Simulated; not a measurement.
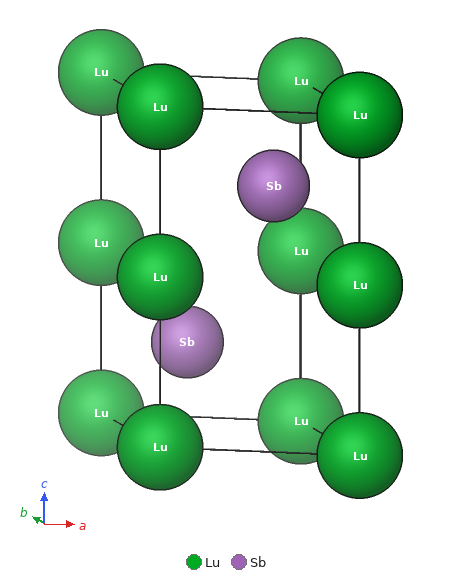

A spheres-only rendering, viewed slightly off an axis. The parallelepiped is the conventional unit cell.

LuSb, nickel arsenide (NiAs) type, space group P6_3/mmc (No. 194), a = 4.300 Å, b = 4.300 Å, c = 7.245 Å, α = 90.00°, β = 90.00°, γ = 120.00°. The initial geometry was a structure type filled with these elements by a generator (whether the compound takes this form wasn't checked). Earlier steps of the study, as a rule a relaxation of our own, may have changed the cell and positions, so they can lie some per cent off the listed ones. It was the input of a calculation with the program.

This one geometry was computed with an electronic-structure code (DFT, plane waves, PAW) at four levels of theory: r2SCAN, PBE with spin-orbit coupling, LDA and PBEsol.

> Which level gives the highest pressure at this volume, and what does that say about its equilibrium volume?

Highest: r2SCAN (-0.6 GPa) and PBE with spin-orbit coupling (-0.2 GPa), which points to the largest equilibrium volume. Lowest, with the smallest volume: LDA (-4.9 GPa). Levels within 0.5 GPa of each other can't be told apart.

> How does the band gap change with the level of theory?

All levels give a metal.

> Collect the results in a table.

| level | cutoff (eV) | k-mesh of the run's cell | gap (eV) | pressure (GPa) |
| --- | --- | --- | --- | --- |
| r2SCAN | 500 | 8×8×6 | metal | -0.6 |
| PBE with spin-orbit coupling | 420 | 8×8×6 | metal | -0.2 |
| LDA | 420 | 8×8×6 | metal | -4.9 |
| PBEsol | 420 | 8×8×6 | metal | -2.8 |

Gaps are taken on the k-mesh, the band path or extra points of each run.

Wall-clock times with 4 atoms in the input: LDA single point, 8.8 s; PBEsol single point, 8.9 s; r2SCAN single point, 22 s; PBE single point with spin-orbit coupling, 89 s. They ran on 2 threads of Arm Neoverse V2. Launch command: `dft run input.yaml --threads 2 --pin off --max-ram 2662MiB --backend cpu --events-out ev --progress --plain --runs-dir out`. This isn't a like-for-like benchmark. The hosts were shared with other jobs. The program was a development build.
